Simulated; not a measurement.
**Two runs on Mg₄O**

System: Mg₄O (5 atoms in the cell).
Method of the first run: DFT PBE, scalar-relativistic, plane waves, PAW, no spin polarisation.

The structure was made by a generator, so it may or may not be a known phase. Text and figures count atoms from 1; the logs count them from 0 in places.

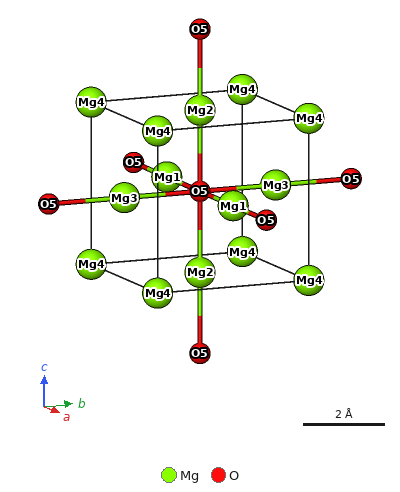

**Figure 1.** The structure (ball-and-stick view of the cell of the calculation, seen slightly off an axis; bonded neighbours outside the cell are drawn too; atoms are numbered from 1 in the order of the input).

### The input, the first run
```yaml
crystal:
  lattice:
    - [4.09571262, 0.0, 0.0]
    - [0.0, 4.09571262, 0.0]
    - [0.0, 0.0, 4.09571262]
  atoms:
    - { symbol: Mg, position: [0.0, 0.5, 0.5] }
    - { symbol: Mg, position: [0.5, 0.5, 0.0] }
    - { symbol: Mg, position: [0.5, 0.0, 0.5] }
    - { symbol: Mg, position: [0.0, 0.0, 0.0] }
    - { symbol: O, position: [0.5, 0.5, 0.5] }
basis:
  ecutwfc: 420
kpoints:
  mp_grid: { grid: [4, 4, 4] }
hamiltonian:
  xc: pbe
scf:
  occupations: { method: gaussian, width: 0.1 }
  lower_state_search: "off"
output:
  forces: true
  stress: true
  eigenvalues: true
```

Launched with:
```bash
dft run input.yaml --threads 1 --pin off --max-ram 2048MiB --backend cpu --events-out ev --progress --plain --runs-dir out
```

Hardware: 1 thread of Intel Xeon @ 2.90GHz (Ice Lake), 16 GiB of memory available, shared host.

### Output, shortened to warnings, some set-up lines, iterations and results (the first run)
```
Basis set: ecut = 420 eV, 1357 PW (Γ), exchange–correlation on 60×60×60 points (8 copies of the dense FFT grid, shifted against one another)
Symmetry: 48 space group operations
k-points: 10 of 64
Initial density: superposition of atomic densities (neutral atoms: chi_scale 0, normalization atom), corrected by the library's trained network
[...]
SCF iter   1: F=—  HF=-8263.271582 eV  |F-HF|=—  |Δ(HF+E_count)|=         —  Δρ=1.95e-3  dr2=2.46e-3  ethr=1.77e-3  ⟨swp⟩=6.6  Hψ=1281  notcnv=0
SCF iter   2: F=—  HF=-8263.271459 eV  |F-HF|=—  |Δ(HF+E_count)|=   1.23e-4  Δρ=1.22e-3  dr2=8.61e-4  ethr=5.35e-6  ⟨swp⟩=2.2  Hψ=440  notcnv=0
SCF iter   3: F=—  HF=-8263.271634 eV  |F-HF|=—  |Δ(HF+E_count)|=   1.75e-4  Δρ=7.42e-4  dr2=3.53e-4  ethr=1.87e-6  ⟨swp⟩=2.0  Hψ=328  notcnv=0
SCF iter   4: F=—  HF=-8263.271553 eV  |F-HF|=—  |Δ(HF+E_count)|=   8.12e-5  Δρ=9.16e-5  dr2=3.63e-6  ethr=7.67e-7  ⟨swp⟩=2.0  Hψ=335  notcnv=0
SCF iter   5: F=—  HF=-8263.271276 eV  |F-HF|=—  |Δ(HF+E_count)|=   2.77e-4  Δρ=4.97e-5  dr2=4.68e-7  ethr=7.89e-9  ⟨swp⟩=2.0  Hψ=500  notcnv=0
SCF iter   6: F=—  HF=-8263.271275 eV  |F-HF|=—  |Δ(HF+E_count)|=   7.48e-7  Δρ=2.03e-5  dr2=8.21e-8  ethr=2.17e-10  ⟨swp⟩=6.5  Hψ=1091  notcnv=0
SCF iter   7: F=-8263.271275 eV  HF=-8263.271275 eV  |F-HF|=6.06e-10  |Δ(HF+E_count)|=   3.04e-8  Δρ=2.43e-6  dr2=2.20e-9  ethr=1.78e-10  ⟨swp⟩=4.1  Hψ=853  notcnv=0
SCF 1 converged in 7 iterations: F = -8263.271275 eV  dr2 = 2.20e-9
SCF converged after 7 iterations
Free energy (F): -8263.271275 eV
Harris-Foulkes:  -8263.271275 eV  (|F-HF|=6.06e-10)
Internal energy: -8263.267643 eV  (E = F + TS)
E sigma→0 (E₀):  -8263.269459 eV
Entropy (-TS):   -0.003632 eV (-0.726 meV/atom)
Fermi energy:    9.550416 eV
--- Per-component energies (eV) ---
  E_band       = -1281.343590
  E_kinetic    = 490.030242
  E_local      = -6251.050559  (includes V_loc(G=0)·N_el)
  E_nonlocal   = 430.238014
  E_hartree    = 2220.564401
  E_xc         = -195.262407
  E_vxc        = -251.261573  (∫ρ·V_xc dr)
  E_paw        = -1324.479920  (= ΣΔE_a)
  E_vpaw       = -140.428167  (= ΣTr[D̂ρ^β])
  E_aug_tail   = 0.002464  (compensation charges beyond the density's cutoff)
  E_ewald      = -3633.309878
  E_smearing   = -0.003632  (= −TS)
  E_closure    = -0.000000  (closes the sum)
  Σ components = -8263.271275   (vs F -8263.271275, Δ=0.00e0)
--- Forces (eV/Å), atoms counted from 1 ---
  atom   1  Mg     0.00000000     0.00000000     0.00000000
  atom   2  Mg    -0.00000000    -0.00000000     0.00000000
  atom   3  Mg    -0.00000000    -0.00000000     0.00000000
  atom   4  Mg    -0.00000000     0.00000000    -0.00000000
  atom   5  O      0.00000000     0.00000000     0.00000000
  max |Σ_I F_I| component: 6.44e-29 eV/Å
--- Stress (GPa, compression-positive) ---
       21.219295       0.000000       0.000000
        0.000000      21.219295       0.000000
        0.000000       0.000000      21.219295
  P = ⅓ Tr σ = 21.2193 GPa (212.193 kbar)
```

For the second run the input was changed thus:
```diff
-    - { symbol: O, position: [0.5, 0.5, 0.5] }
+    - { symbol: O, position: [0.5, 0.5, 0.5], spin: 1.0 }
+  populations: true
+magnetization:
+  spin_polarized: true
```

How does the second run compare with the first run?

The energy is the same within 0.01 meV per atom. With spin allowed, the absolute moment of the cell comes to 0.00 μB. The SCF takes 14 iterations against 7. The two runs start from different initial densities, which also moves the count.

### Output, shortened to warnings, some set-up lines, iterations and results (the second run)
```
WARN: the starting moments were not kept: the SCF closed with an absolute magnetisation of 1.1e-5 μB, where they sum to 1 μB in size (1 site). That is at most 0.1 of that sum. Measured as dr2_m measures the in/out step, that magnetisation stands 6.6e-12 eV from none, at or under the dr2_threshold of 1.0e-7 eV: it is no larger than a step whose dr2_m would equal this threshold. The system may hold …
Basis set: ecut = 420 eV, 1357 PW (Γ), exchange–correlation on 60×60×60 points (8 copies of the dense FFT grid, shifted against one another)
Symmetry: 48 space group operations
k-points: 10 of 64
Initial density: superposition of atomic densities (chi_scale 0.1, normalization cell, long waves kept (reshape's long-wave potential 0.06 eV rms))
[...]
SCF iter   1: F=—  HF=-8264.525972 eV  |F-HF|=—  |Δ(HF+E_count)|=         —  Δρ=7.38e-2 (↑7.38e-2 ↓2.43e-2)  dr2=7.13e0  dr2_m=5.30e-1  M=0.028 μB ∫|m|=0.321 μB  β_m=0.30  …
SCF iter   2: F=—  HF=-8263.340289 eV  |F-HF|=—  |Δ(HF+E_count)|=    1.19e0  Δρ=3.35e-2 (↑3.35e-2 ↓1.86e-2)  dr2=1.04e0  dr2_m=3.29e-1  M=0.018 μB ∫|m|=0.216 μB  β_m=0.30  …
SCF iter   3: F=—  HF=-8263.284153 eV  |F-HF|=—  |Δ(HF+E_count)|=   5.61e-2  Δρ=2.07e-2 (↑1.87e-2 ↓2.07e-2)  dr2=3.90e-1  dr2_m=1.95e-1  M=0.012 μB ∫|m|=0.159 μB  β_m=0.30  …
SCF iter   4: F=—  HF=-8263.217956 eV  |F-HF|=—  |Δ(HF+E_count)|=   6.62e-2  Δρ=1.60e-2 (↑1.26e-2 ↓1.60e-2)  dr2=3.29e-2  dr2_m=1.16e-1  M=0.008 μB ∫|m|=0.116 μB  β_m=0.30  …
SCF iter   5: F=—  HF=-8263.239106 eV  |F-HF|=—  |Δ(HF+E_count)|=   2.12e-2  Δρ=1.07e-2 (↑1.06e-2 ↓1.07e-2)  dr2=1.23e-2  dr2_m=6.66e-2  M=0.005 μB ∫|m|=0.092 μB  β_m=0.30  …
[... 5 lines ...]
SCF iter  11: F=—  HF=-8263.271275 eV  |F-HF|=—  |Δ(HF+E_count)|=   8.23e-6  Δρ=2.84e-5 (↑1.85e-5 ↓2.84e-5)  dr2=7.89e-7  dr2_m=1.90e-7  M=-0.000 μB ∫|m|=0.001 μB  β_m=0.79  …
SCF iter  12: F=-8263.271275 eV  HF=-8263.271275 eV  |F-HF|=1.94e-8  |Δ(HF+E_count)|=   3.54e-7  Δρ=4.65e-6 (↑4.65e-6 ↓3.28e-6)  dr2=6.51e-8  dr2_m=2.88e-9  M=-0.000 μB …
SCF iter  13: F=-8263.271275 eV  HF=-8263.271275 eV  |F-HF|=9.22e-10  |Δ(HF+E_count)|=  5.86e-10  Δρ=7.67e-7 (↑7.63e-7 ↓7.67e-7)  dr2=2.22e-9  dr2_m=1.09e-10  M=0.000 μB …
SCF iter  14: F=-8263.271275 eV  HF=-8263.271275 eV  |F-HF|=1.62e-10  |Δ(HF+E_count)|=  1.44e-10  Δρ=3.05e-7 (↑3.05e-7 ↓2.69e-7)  dr2=3.06e-10  dr2_m=1.98e-11  M=0.000 μB …
SCF 1 converged in 14 iterations: F = -8263.271275 eV  dr2 = 3.06e-10
SCF converged after 14 iterations
Magnetization: 0.0000 μB (23.0000 up, 23.0000 down)
Absolute magnetization: 0.0000 μB (∫|ρ↑−ρ↓|, with the PAW one-centre terms)
Spin contamination: 0.0000 ħ² per cell (⟨S²⟩ above its minimum at these occupations)
Per-site moments (μB) at R_I (Å): [(3.670730440600389e-7, 0.8447407278749999), (3.6707304417165075e-7, 0.8447407278749999), (3.670730441618747e-7, 0.8447407278749999), (-1.975570781607663e-9, 1.194643794049745), (-1.0561638849567595e-6, 0.8447407278749999)]
Free energy (F): -8263.271275 eV
Harris-Foulkes:  -8263.271275 eV  (|F-HF|=1.62e-10)
Internal energy: -8263.267643 eV  (E = F + TS)
E sigma→0 (E₀):  -8263.269459 eV
Entropy (-TS):   -0.003632 eV (-0.726 meV/atom)
Fermi energy:    9.550415 eV
--- Per-component energies (eV) ---
  E_band       = -1281.341669
  E_kinetic    = 490.030316
  E_local      = -6251.049243  (includes V_loc(G=0)·N_el)
  E_nonlocal   = 430.237694
  E_hartree    = 2220.563509
  E_xc         = -195.262467
  E_vxc        = -251.261653  (∫ρ·V_xc dr)
  E_paw        = -1324.480039  (= ΣΔE_a)
  E_vpaw       = -140.427696  (= ΣTr[D̂ρ^β])
  E_aug_tail   = 0.002464  (compensation charges beyond the density's cutoff)
  E_ewald      = -3633.309878
  E_smearing   = -0.003632  (= −TS)
  E_closure    = -0.000000  (closes the sum)
  Σ components = -8263.271275   (vs F -8263.271275, Δ=0.00e0)
--- Forces (eV/Å), atoms counted from 1 ---
  atom   1  Mg     0.00000000     0.00000000    -0.00000000
  atom   2  Mg     0.00000000     0.00000000    -0.00000000
  atom   3  Mg     0.00000000    -0.00000000     0.00000000
  atom   4  Mg    -0.00000000     0.00000000     0.00000000
  atom   5  O      0.00000000     0.00000000     0.00000000
  max |Σ_I F_I| component: 9.70e-29 eV/Å
--- Stress (GPa, compression-positive) ---
       21.219343       0.000000       0.000000
        0.000000      21.219343       0.000000
       -0.000000       0.000000      21.219343
  P = ⅓ Tr σ = 21.2193 GPa (212.193 kbar)
--- Löwdin populations: 5 sites ---
  site symbol       q [e]    m [muB]
     0     Mg      9.0935     0.0000
     1     Mg      9.0935     0.0000
     2     Mg      9.0935     0.0000
     3     Mg      9.4877     0.0000
     4      O      7.4690    -0.0000
  spilling = 0.038319 (of n_electrons = 46.000000)
```

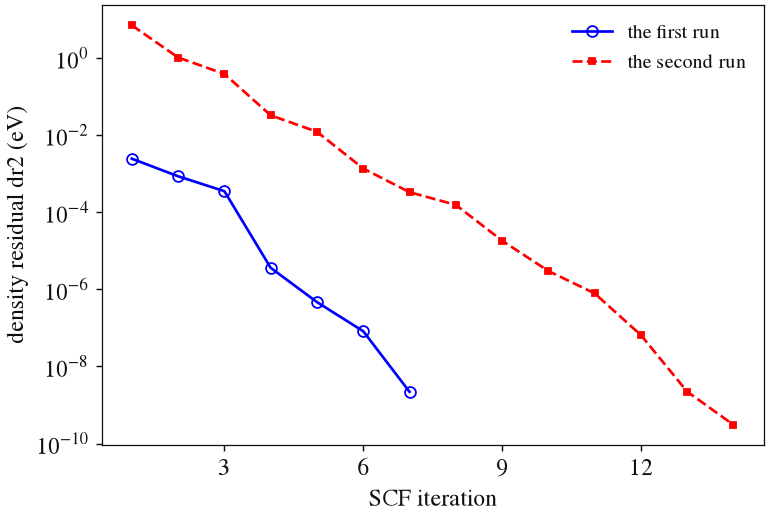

**Figure 2.** Convergence of the two runs: density residual dr2 against the SCF iteration. The first run takes 7 iterations in all, and the second run takes 14.

### The two runs side by side

| quantity | the first run | the second run |
| --- | --- | --- |
| outcome | converged | converged |
| free energy per atom (eV) | −1652.6543 | −1652.6543 |
| energy per atom, smearing taken to zero (eV) | −1652.6539 | −1652.6539 |
| gap on the mesh (eV) | 0.00 | 0.00 |
| pressure (GPa) | 21.22 | 21.22 |
| largest force (eV/Å) | 0.000 | 0.000 |
| SCF iterations | 7 | 14 |
| irreducible k-points | 10 | 10 |
| plane waves at Γ | 1357 | 1357 |
| net moment of the cell (μB) | – | 0.00 |
| absolute moment of the cell (μB) | – | 0.00 |
| wall time (shared host) | 0.92 s | 3.1 s |

For both runs: The cell is under a pressure of 21 GPa at this level, so it is not at its volume of zero pressure. For the second run: Warnings: starting moments were lost or changed.
